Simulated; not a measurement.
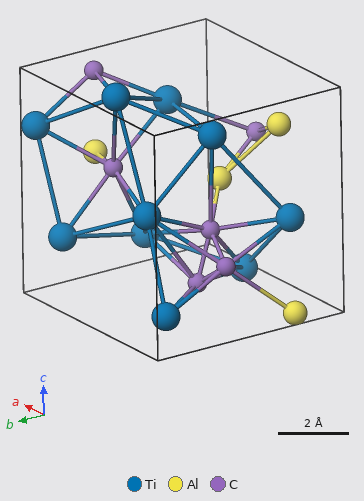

Starting frame of a dynamics run of an amorphous cell of composition Ti₅Al₂C₃ (20 atoms in the cell). Style: ball-and-stick. Shown: the simulation cell, from a free direction. Bonds to atoms that aren't drawn are left out.

The calculation used an electronic-structure code, DFT PBEsol, scalar-relativistic, plane waves, PAW.

Input
```yaml
crystal:
  lattice:
    - [6.501461, -0.02925, 0.085863]
    - [-0.02925, 6.673459, 0.054249]
    - [0.085863, 0.054249, 6.905416]
  atoms:
    - { symbol: Ti, position: [0.7301389182, 0.4060209952, 0.810926406] }
    - { symbol: Ti, position: [0.4489150964, 0.2140959642, 0.1089621633] }
    - { symbol: Ti, position: [0.7545685229, 0.9608670194, 0.3129303728] }
    - { symbol: Ti, position: [0.3731809569, 0.7808447185, 0.4827871773] }
    - { symbol: Ti, position: [0.1248103412, 0.1910390849, 0.4242450872] }
    - { symbol: Ti, position: [0.1475617838, 0.8476448974, 0.1189321465] }
    - { symbol: Ti, position: [0.7671973158, 0.5109622494, 0.2269725191] }
    - { symbol: Ti, position: [0.9350195913, 0.966946901, 0.754966638] }
    - { symbol: Ti, position: [0.5675247356, 0.7972224744, 0.9561150486] }
    - { symbol: Ti, position: [0.2788539721, 0.4910571696, 0.8079529583] }
    - { symbol: Al, position: [0.9858675317, 0.6148194122, 0.5473889083] }
    - { symbol: Al, position: [0.0288747236, 0.240864587, 0.0399427827] }
    - { symbol: Al, position: [0.3475413001, 0.0846925986, 0.7483586562] }
    - { symbol: Al, position: [0.5364619695, 0.2718110347, 0.4913249722] }
    - { symbol: C, position: [0.6106185469, 0.0204522339, 0.6220300329] }
    - { symbol: C, position: [0.1369914998, 0.5299467584, 0.2752883469] }
    - { symbol: C, position: [0.9050573961, 0.6726593378, 0.9452589695] }
    - { symbol: C, position: [0.3311994828, 0.5456249367, 0.1475325045] }
    - { symbol: C, position: [0.3504995562, 0.4581992487, 0.3595668545] }
    - { symbol: C, position: [0.7077331567, 0.7179622589, 0.5832464918] }
  symmetry: { detect: false }
basis:
  ecutwfc: 320
  xc_grid: 1
kpoints:
  mp_grid: { grid: [1, 1, 1], shift: [0.25, 0.25, 0.25] }
hamiltonian:
  xc: pbesol
scf:
  occupations: { method: fermi_dirac, width: 0.3619 }
  lower_state_search: "off"
  convergence: { dr2_threshold: 1.0e-05 }
output:
  forces: true
  stress: true
md:
  timestep: 2.0
  n_steps: 24
  ensemble: nvt_langevin
  friction: 0.03
  temperature: 4200.0
  initial_velocities: maxwell_boltzmann
  seed: 12979
```

Command:
```bash
dft run input.yaml --threads 2 --pin off --max-ram 5120MiB --backend cpu --events-out ev --progress --plain --runs-dir out
```

> What does the trajectory do?

Over the second half the temperature averages 4909 K (spread ±268 K). The potential energy is still drifting at the end, so the run hasn't reached equilibrium. The potential energy in the second half lies on average 297 meV per atom above the first frame. The mean pressure there is 5.2 GPa. In the second half of the run the atoms are, in the root-mean-square, this far from where they began (common drift taken out): C 0.74 Å, Al 0.56 Å, Ti 0.44 Å. The run lasts only 48 fs, too short to tell vibration from diffusion.

Along the run:

```
time (fs)  potential energy (meV/atom)  T (K)  p (GPa)
      0.0                          0.0   3990    -10.2
      4.0                         12.9   4273    -10.3
      8.0                         37.7   3980     -9.6
     12.0                         71.7   4088     -7.5
     16.0                        128.4   4964     -3.1
     20.0                        208.2   5010      1.3
     24.0                        261.8   5348      4.6
     28.0                        348.7   4976      7.1
     32.0                        403.9   4808      8.3
     36.0                        319.1   4730      6.2
     40.0                        254.2   4802      3.8
     44.0                        239.7   4483      2.7
     48.0                        219.7   4559      2.2
```

The paths of the atoms:

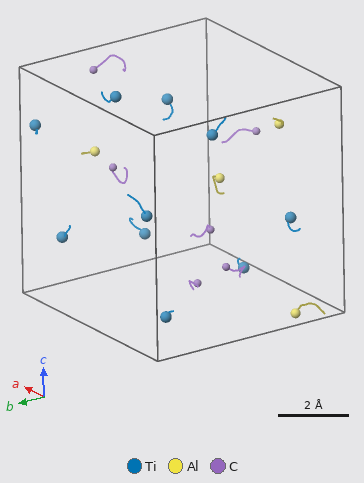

Limits of the set-up: the cutoff lies below the recommended one; the periodic images lie only 6.5 Å apart, so the values are limited by the cell's size.

Timing: the PBEsol dynamics run behind this (20 atoms in its input) took 88 s of wall time on 2 threads of AMD EPYC (Zen 3), with a peak memory of 0.47 GiB. The host was shared, so the time is rough. The program was a development build.
